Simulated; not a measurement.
## Run report: LaTiO₃, geometry relaxation (part 2 of 7)

The same run, continued: LaTiO₃ (defect cell, 20 atoms in the cell); DFT PBE+U, scalar-relativistic, plane waves, PAW, Ueff = 4 eV on Ti d; cutoff 420 eV, 4×4×4 k-mesh, Gaussian smearing of 0.05 eV, collinear spins. The run did not end well. It belongs to a series of runs on one base structure; here: V_O+O_i, charge +0, atoms relaxed at the host's cell. The run did not end well; see the last part.

Geometry of the input (Å; fractional positions):
```
-3.9792  3.9792  3.9792
3.9792  -3.9792  3.9792
3.9792  3.9792  -3.9792
La -0.0000  0.5000  0.5000
La 0.5000  0.0000  0.5000
La 0.5000  0.5000  0.0000
La 0.0000  0.0000  0.0000
Ti 0.4913  0.4972  0.5007
Ti -0.0000  0.0000  0.5000
Ti -0.0000  0.5000  0.0000
Ti 0.4918  -0.0066  -0.0052
O  -0.0000  0.7500  0.2500
O  -0.0000  0.2500  0.7500
O  0.5000  0.7500  0.7500
O  0.7500  0.7500  0.5000
O  0.2500  0.2500  0.5000
O  0.2500  0.7500  0.0000
O  0.7500  0.2500  0.0000
O  0.7500  0.5000  0.7500
O  0.2500  0.0000  0.7500
O  0.2500  0.5000  0.2500
O  0.7500  0.0000  0.2500
O  0.7442  0.7472  -0.0101
```

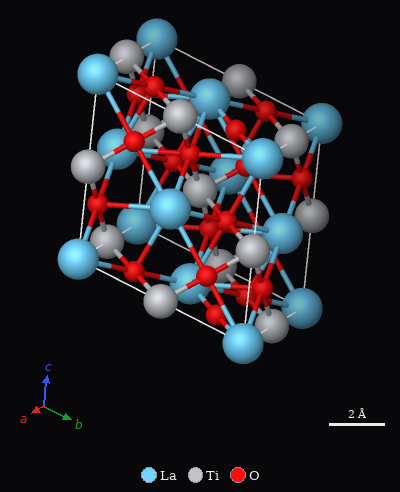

Figure 1. The geometry at step 1 of the log (ball-and-stick view of the cell of the calculation, seen slightly off an axis).

### What the program printed, continued
```
SCF iter  48: F=—  HF=-41819.528272 eV  |F-HF|=—  |Δ(HF+E_count)|=   9.20e-4  Δρ=1.74e-4 (↑1.74e-4 ↓6.74e-5)  dr2=6.81e-5  dr2_m=2.43e-5  M=2.564 μB ∫|m|=3.740 μB  β_m=1.00  ethr=3.21e-7  ⟨swp⟩=3.3  Hψ=13476  notcnv=0  defer=938
SCF iter  49: F=—  HF=-41819.528483 eV  |F-HF|=—  |Δ(HF+E_count)|=   2.11e-4  Δρ=5.23e-4 (↑5.23e-4 ↓6.90e-5)  dr2=1.18e-3  dr2_m=1.54e-4  M=2.561 μB ∫|m|=3.733 μB  β_m=1.00  ethr=4.15e-8  ⟨swp⟩=2.6  Hψ=12082  notcnv=0  defer=931  recentre
SCF iter  50: F=—  HF=-41819.528626 eV  |F-HF|=—  |Δ(HF+E_count)|=   1.43e-4  Δρ=5.98e-4 (↑5.98e-4 ↓8.17e-5)  dr2=1.54e-3  dr2_m=2.02e-4  M=2.560 μB ∫|m|=3.729 μB  β_m=0.48  ethr=4.15e-8  ⟨swp⟩=3.0  Hψ=12211  notcnv=0  defer=931
SCF iter  51: F=—  HF=-41819.528251 eV  |F-HF|=—  |Δ(HF+E_count)|=   3.75e-4  Δρ=1.78e-4 (↑1.78e-4 ↓5.98e-5)  dr2=6.71e-5  dr2_m=2.59e-5  M=2.564 μB ∫|m|=3.741 μB  β_m=1.00  ethr=4.15e-8  ⟨swp⟩=3.0  Hψ=13218  notcnv=0  defer=931
SCF iter  52: F=—  HF=-41819.528176 eV  |F-HF|=—  |Δ(HF+E_count)|=   7.53e-5  Δρ=3.68e-4 (↑3.68e-4 ↓4.48e-5)  dr2=5.77e-4  dr2_m=7.64e-5  M=2.563 μB ∫|m|=3.743 μB  β_m=1.00  ethr=4.09e-8  ⟨swp⟩=3.0  Hψ=13383  notcnv=0  defer=933  recentre
SCF iter  53: F=—  HF=-41819.528117 eV  |F-HF|=—  |Δ(HF+E_count)|=   5.86e-5  Δρ=3.32e-4 (↑3.32e-4 ↓4.40e-5)  dr2=4.68e-4  dr2_m=6.33e-5  M=2.563 μB ∫|m|=3.744 μB  β_m=1.00  ethr=4.09e-8  ⟨swp⟩=2.1  Hψ=11501  notcnv=0  defer=934
SCF iter  54: F=—  HF=-41819.528033 eV  |F-HF|=—  |Δ(HF+E_count)|=   8.43e-5  Δρ=2.87e-4 (↑2.87e-4 ↓4.25e-5)  dr2=3.52e-4  dr2_m=4.87e-5  M=2.564 μB ∫|m|=3.748 μB  β_m=1.00  ethr=4.09e-8  ⟨swp⟩=3.0  Hψ=12117  notcnv=0  defer=935
SCF iter  55: F=—  HF=-41819.528105 eV  |F-HF|=—  |Δ(HF+E_count)|=   7.18e-5  Δρ=3.22e-4 (↑3.22e-4 ↓4.72e-5)  dr2=4.40e-4  dr2_m=5.96e-5  M=2.564 μB ∫|m|=3.745 μB  β_m=0.24  ethr=4.09e-8  ⟨swp⟩=2.5  Hψ=11348  notcnv=0  defer=935
SCF iter  56: F=—  HF=-41819.528106 eV  |F-HF|=—  |Δ(HF+E_count)|=   1.68e-6  Δρ=1.87e-4 (↑1.87e-4 ↓4.39e-5)  dr2=1.03e-4  dr2_m=2.50e-5  M=2.564 μB ∫|m|=3.746 μB  β_m=0.96  ethr=4.09e-8  ⟨swp⟩=2.5  Hψ=11208  notcnv=0  defer=935
SCF iter  57: F=—  HF=-41819.528381 eV  |F-HF|=—  |Δ(HF+E_count)|=   2.74e-4  Δρ=4.72e-4 (↑4.72e-4 ↓5.90e-5)  dr2=9.51e-4  dr2_m=1.26e-4  M=2.562 μB ∫|m|=3.737 μB  β_m=0.79  ethr=4.09e-8  ⟨swp⟩=3.1  Hψ=13349  notcnv=0  defer=934  recentre
SCF iter  58: F=—  HF=-41819.528325 eV  |F-HF|=—  |Δ(HF+E_count)|=   5.51e-5  Δρ=4.07e-4 (↑4.07e-4 ↓5.00e-5)  dr2=6.80e-4  dr2_m=9.68e-5  M=2.562 μB ∫|m|=3.737 μB  β_m=0.13  ethr=4.09e-8  ⟨swp⟩=2.1  Hψ=9952  notcnv=0  defer=931
SCF iter  59: F=—  HF=-41819.528380 eV  |F-HF|=—  |Δ(HF+E_count)|=   5.43e-5  Δρ=1.99e-4 (↑1.99e-4 ↓6.70e-5)  dr2=8.16e-5  dr2_m=3.12e-5  M=2.563 μB ∫|m|=3.737 μB  β_m=1.00  ethr=4.09e-8  ⟨swp⟩=3.0  Hψ=12965  notcnv=0  defer=929
SCF iter  60: F=—  HF=-41819.528435 eV  |F-HF|=—  |Δ(HF+E_count)|=   5.55e-5  Δρ=5.13e-4 (↑5.13e-4 ↓5.64e-5)  dr2=1.13e-3  dr2_m=1.49e-4  M=2.560 μB ∫|m|=3.734 μB  β_m=1.00  ethr=4.09e-8  ⟨swp⟩=2.6  Hψ=11211  notcnv=0  defer=929  recentre
SCF iter  61: F=—  HF=-41819.528380 eV  |F-HF|=—  |Δ(HF+E_count)|=   5.54e-5  Δρ=4.65e-4 (↑4.65e-4 ↓7.12e-5)  dr2=9.35e-4  dr2_m=1.23e-4  M=2.560 μB ∫|m|=3.736 μB  β_m=1.00  ethr=4.09e-8  ⟨swp⟩=2.3  Hψ=10918  notcnv=0  defer=929
SCF iter  62: F=—  HF=-41819.528581 eV  |F-HF|=—  |Δ(HF+E_count)|=   2.01e-4  Δρ=5.94e-4 (↑5.94e-4 ↓5.35e-5)  dr2=1.52e-3  dr2_m=1.97e-4  M=2.559 μB ∫|m|=3.731 μB  β_m=1.00  ethr=4.09e-8  ⟨swp⟩=3.0  Hψ=12903  notcnv=0  defer=929
SCF iter  63: F=—  HF=-41819.528547 eV  |F-HF|=—  |Δ(HF+E_count)|=   3.36e-5  Δρ=5.80e-4 (↑5.80e-4 ↓4.86e-5)  dr2=1.45e-3  dr2_m=1.88e-4  M=2.559 μB ∫|m|=3.731 μB  β_m=0.26  ethr=4.09e-8  ⟨swp⟩=2.0  Hψ=7657  notcnv=0  defer=928
SCF iter  64: F=—  HF=-41819.528519 eV  |F-HF|=—  |Δ(HF+E_count)|=   2.84e-5  Δρ=2.68e-4 (↑2.68e-4 ↓6.14e-5)  dr2=1.81e-4  dr2_m=5.40e-5  M=2.562 μB ∫|m|=3.734 μB  β_m=0.69  ethr=4.09e-8  ⟨swp⟩=3.0  Hψ=12205  notcnv=0  defer=928
SCF iter  65: F=—  HF=-41819.528356 eV  |F-HF|=—  |Δ(HF+E_count)|=   1.63e-4  Δρ=3.45e-4 (↑3.45e-4 ↓3.36e-5)  dr2=4.28e-4  dr2_m=7.51e-5  M=2.562 μB ∫|m|=3.737 μB  β_m=0.32  ethr=4.09e-8  ⟨swp⟩=3.0  Hψ=13453  notcnv=0  defer=928
SCF iter  66: F=—  HF=-41819.528131 eV  |F-HF|=—  |Δ(HF+E_count)|=   2.25e-4  Δρ=1.16e-4 (↑1.16e-4 ↓5.31e-5)  dr2=1.79e-5  dr2_m=1.21e-5  M=2.564 μB ∫|m|=3.744 μB  β_m=1.00  ethr=4.09e-8  ⟨swp⟩=3.0  Hψ=13307  notcnv=0  defer=928
SCF iter  67: F=—  HF=-41819.528137 eV  |F-HF|=—  |Δ(HF+E_count)|=   5.84e-6  Δρ=3.62e-4 (↑3.62e-4 ↓3.35e-5)  dr2=5.61e-4  dr2_m=7.33e-5  M=2.562 μB ∫|m|=3.742 μB  β_m=0.72  ethr=1.09e-8  ⟨swp⟩=26.5  Hψ=86870  notcnv=0  recentre
SCF iter  68: F=—  HF=-41819.528007 eV  |F-HF|=—  |Δ(HF+E_count)|=   1.31e-4  Δρ=2.04e-4 (↑2.04e-4 ↓2.31e-5)  dr2=1.48e-4  dr2_m=2.66e-5  M=2.564 μB ∫|m|=3.747 μB  β_m=0.46  ethr=1.09e-8  ⟨swp⟩=3.0  Hψ=13331  notcnv=0
SCF iter  69: F=—  HF=-41819.527892 eV  |F-HF|=—  |Δ(HF+E_count)|=   1.14e-4  Δρ=1.28e-4 (↑1.28e-4 ↓3.05e-5)  dr2=4.61e-5  dr2_m=1.18e-5  M=2.564 μB ∫|m|=3.751 μB  β_m=1.00  ethr=1.09e-8  ⟨swp⟩=3.0  Hψ=13407  notcnv=0
SCF iter  70: F=—  HF=-41819.528047 eV  |F-HF|=—  |Δ(HF+E_count)|=   1.54e-4  Δρ=2.71e-4 (↑2.71e-4 ↓4.03e-5)  dr2=2.99e-4  dr2_m=4.29e-5  M=2.563 μB ∫|m|=3.746 μB  β_m=1.00  ethr=1.09e-8  ⟨swp⟩=3.1  Hψ=13512  notcnv=0  recentre
SCF iter  71: F=—  HF=-41819.527880 eV  |F-HF|=—  |Δ(HF+E_count)|=   1.67e-4  Δρ=1.82e-4 (↑1.82e-4 ↓2.46e-5)  dr2=1.22e-4  dr2_m=2.10e-5  M=2.563 μB ∫|m|=3.752 μB  β_m=0.62  ethr=1.09e-8  ⟨swp⟩=3.2  Hψ=15138  notcnv=0  defer=4
SCF iter  72: F=—  HF=-41819.527975 eV  |F-HF|=—  |Δ(HF+E_count)|=   9.48e-5  Δρ=2.53e-4 (↑2.53e-4 ↓3.10e-5)  dr2=2.64e-4  dr2_m=3.74e-5  M=2.562 μB ∫|m|=3.749 μB  β_m=1.00  ethr=1.09e-8  ⟨swp⟩=3.2  Hψ=13945  notcnv=0  defer=7
SCF iter  73: F=—  HF=-41819.527945 eV  |F-HF|=—  |Δ(HF+E_count)|=   2.96e-5  Δρ=2.37e-4 (↑2.37e-4 ↓4.36e-5)  dr2=2.34e-4  dr2_m=3.08e-5  M=2.563 μB ∫|m|=3.749 μB  β_m=1.00  ethr=1.09e-8  ⟨swp⟩=3.0  Hψ=13222  notcnv=0  defer=7
SCF iter  74: F=—  HF=-41819.527944 eV  |F-HF|=—  |Δ(HF+E_count)|=   1.35e-6  Δρ=2.50e-4 (↑2.50e-4 ↓3.94e-5)  dr2=2.72e-4  dr2_m=3.44e-5  M=2.564 μB ∫|m|=3.747 μB  β_m=0.56  ethr=1.09e-8  ⟨swp⟩=3.0  Hψ=11829  notcnv=0  defer=7
SCF iter  75: F=—  HF=-41819.527974 eV  |F-HF|=—  |Δ(HF+E_count)|=   2.98e-5  Δρ=1.90e-4 (↑1.90e-4 ↓2.33e-5)  dr2=1.24e-4  dr2_m=2.34e-5  M=2.564 μB ∫|m|=3.747 μB  β_m=0.12  ethr=1.09e-8  ⟨swp⟩=3.0  Hψ=13384  notcnv=0  defer=7
SCF iter  76: F=—  HF=-41819.527985 eV  |F-HF|=—  |Δ(HF+E_count)|=   1.18e-5  Δρ=1.20e-4 (↑1.20e-4 ↓4.42e-5)  dr2=2.54e-5  dr2_m=1.18e-5  M=2.565 μB ∫|m|=3.747 μB  β_m=0.38  ethr=1.09e-8  ⟨swp⟩=3.0  Hψ=13081  notcnv=0  defer=3
SCF iter  77: F=—  HF=-41819.527884 eV  |F-HF|=—  |Δ(HF+E_count)|=   1.01e-4  Δρ=9.30e-5 (↑9.30e-5 ↓4.08e-5)  dr2=1.52e-5  dr2_m=7.08e-6  M=2.565 μB ∫|m|=3.750 μB  β_m=1.00  ethr=1.09e-8  ⟨swp⟩=19.8  Hψ=78461  notcnv=0
SCF iter  78: F=—  HF=-41819.527803 eV  |F-HF|=—  |Δ(HF+E_count)|=   8.10e-5  Δρ=1.63e-4 (↑1.63e-4 ↓2.55e-5)  dr2=1.08e-4  dr2_m=1.49e-5  M=2.564 μB ∫|m|=3.752 μB  β_m=0.18  ethr=9.25e-9  ⟨swp⟩=20.5  Hψ=79804  notcnv=0  recentre
iter 79 did not close the SCF: its close was put off for a magnetic moment that had not settled (scf_convergence_deferred on its scf_iter line)
SCF iter  79: F=-41819.527829 eV  HF=-41819.527817 eV  |F-HF|=1.19e-5  |Δ(HF+E_count)|=   1.32e-5  Δρ=6.82e-5 (↑6.82e-5 ↓3.85e-5)  dr2=7.82e-6  dr2_m=3.75e-6  M=2.565 μB ∫|m|=3.752 μB  β_m=0.91  ethr=9.25e-9  ⟨swp⟩=14.9  Hψ=61563  notcnv=0
SCF iter  80: F=—  HF=-41819.527693 eV  |F-HF|=—  |Δ(HF+E_count)|=   1.23e-4  Δρ=1.21e-4 (↑1.21e-4 ↓1.78e-5)  dr2=5.14e-5  dr2_m=9.16e-6  M=2.563 μB ∫|m|=3.756 μB  β_m=1.00  ethr=4.77e-9  ⟨swp⟩=5.0  Hψ=19178  notcnv=0  defer=4  recentre
SCF iter  81: F=—  HF=-41819.527719 eV  |F-HF|=—  |Δ(HF+E_count)|=   2.58e-5  Δρ=1.61e-4 (↑1.61e-4 ↓2.85e-5)  dr2=1.01e-4  dr2_m=1.53e-5  M=2.563 μB ∫|m|=3.756 μB  β_m=1.00  ethr=4.77e-9  ⟨swp⟩=3.1  Hψ=14498  notcnv=0  defer=165
SCF iter  82: F=—  HF=-41819.527845 eV  |F-HF|=—  |Δ(HF+E_count)|=   1.26e-4  Δρ=2.42e-4 (↑2.42e-4 ↓4.10e-5)  dr2=2.45e-4  dr2_m=3.39e-5  M=2.562 μB ∫|m|=3.753 μB  β_m=0.18  ethr=4.77e-9  ⟨swp⟩=4.4  Hψ=18847  notcnv=0  defer=164  recentre
SCF iter  83: F=—  HF=-41819.527744 eV  |F-HF|=—  |Δ(HF+E_count)|=   1.01e-4  Δρ=1.94e-4 (↑1.94e-4 ↓2.99e-5)  dr2=1.42e-4  dr2_m=2.38e-5  M=2.563 μB ∫|m|=3.756 μB  β_m=1.00  ethr=4.77e-9  ⟨swp⟩=3.8  Hψ=17575  notcnv=0  defer=38
SCF iter  84: F=—  HF=-41819.527713 eV  |F-HF|=—  |Δ(HF+E_count)|=   3.12e-5  Δρ=1.38e-4 (↑1.38e-4 ↓2.06e-5)  dr2=6.68e-5  dr2_m=1.24e-5  M=2.563 μB ∫|m|=3.757 μB  β_m=1.00  ethr=4.77e-9  ⟨swp⟩=4.0  Hψ=17987  notcnv=0  defer=40
SCF iter  85: F=—  HF=-41819.527747 eV  |F-HF|=—  |Δ(HF+E_count)|=   3.41e-5  Δρ=6.17e-5 (↑6.17e-5 ↓3.54e-5)  dr2=2.32e-5  dr2_m=1.20e-6  M=2.564 μB ∫|m|=3.753 μB  β_m=0.93  ethr=4.77e-9  ⟨swp⟩=4.0  Hψ=18457  notcnv=0  defer=128
iter 86 did not close the SCF: its close was put off for a magnetic moment that had not settled (scf_convergence_deferred on its scf_iter line)
SCF iter  86: F=-41819.527760 eV  HF=-41819.527764 eV  |F-HF|=4.33e-6  |Δ(HF+E_count)|=   1.75e-5  Δρ=4.99e-5 (↑4.99e-5 ↓1.27e-5)  dr2=9.25e-6  dr2_m=1.54e-6  M=2.563 μB ∫|m|=3.753 μB  β_m=0.96  ethr=4.77e-9  ⟨swp⟩=22.8  Hψ=82427  notcnv=0
SCF iter  87: F=-41819.527755 eV  HF=-41819.527757 eV  |F-HF|=1.52e-6  |Δ(HF+E_count)|=   7.70e-6  Δρ=2.27e-5 (↑2.27e-5 ↓1.14e-5)  dr2=2.62e-6  dr2_m=2.70e-7  M=2.564 μB ∫|m|=3.753 μB  ethr=4.77e-9  ⟨swp⟩=15.7  Hψ=65968  notcnv=0
The SCF converged. Along the directions that its mixing steps explored, a Ritz value of the dielectric operator 1 − χ₀K read negative at each of the last 4 readings (its real part and the size of its imaginary part sum to between -2.5 and -0.046).
SCF 1 converged in 87 iterations: F = -41819.527755 eV  dr2 = 2.62e-6
  greatest PAW one-centre occupation: 0.999 electrons in one spin orbital (limit 2), on the Ti atom at site 6 (counted from 0), in its partial waves of l = 0
relax step   1: F+E_penalty+E_count = -41819.52775512 eV  Δ(F+E_penalty+E_count) = +0.000e0 eV  max|allowed force component| = 5.173e0 eV/Å  Δτ_max = 0.0000 Å  (87 SCF iters, dr2 threshold 2.25e-5 eV, accepted)
Initial density: handed on by an earlier stage of this run
Starting moments: Σ|m| = 3.12 μB on 8 of 20 sites; this step starts from the density that it was given
Initial wavefunctions: those handed on with the density
iter 1 solved again at ethr=6.77e-4 eV; its pass at ethr=3.10e-3 eV (dr2=1.11e0 eV) is discarded
```

Run time: the PBE+U relaxation behind this (20 atoms in its input) was stopped at its time limit after 33 min of wall time on 8 threads of Intel Xeon Platinum 8259CL (Skylake/Cascade Lake), with a peak memory of 5.4 GiB. Launch command: `dft run input.yaml --threads 8 --pin off --max-ram 14336MiB --backend cpu --events-out ev --progress --plain --runs-dir out`. The machine was shared with other jobs. The program was a development build.
